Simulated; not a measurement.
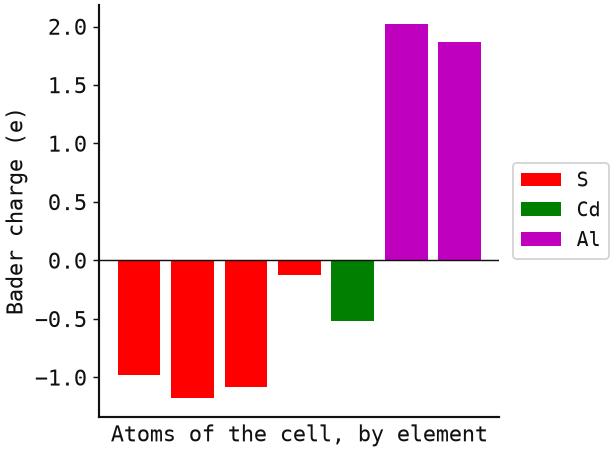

Bader charges of the atoms (positive: electrons lost).

System: Al₂CdS₄ (defect cell), 7 atoms in the cell.

Level of theory: DFT with PBE, PAW plane waves, no spin polarisation, 4×4×4 k mesh, 420 eV cutoff.

What are the charges by element?

The Bader charges are Al from +1.87 to +2.02 e, Cd −0.52 e and S from −1.18 to −0.13 e. Summed over the cell, Al gives up most (3.9 e) and S takes most (3.4 e).

Are all S atoms alike?

The charges of the S atoms differ by up to 1.05 e, so they sit on unlike sites.

The atoms aren't at rest in this cell (largest force 3.7 eV/Å), so the relaxed material can differ.

The run behind this (7 atoms in its input) took 85 s on 2 threads of Arm Neoverse N1. The host was shared, and the program was a development build.
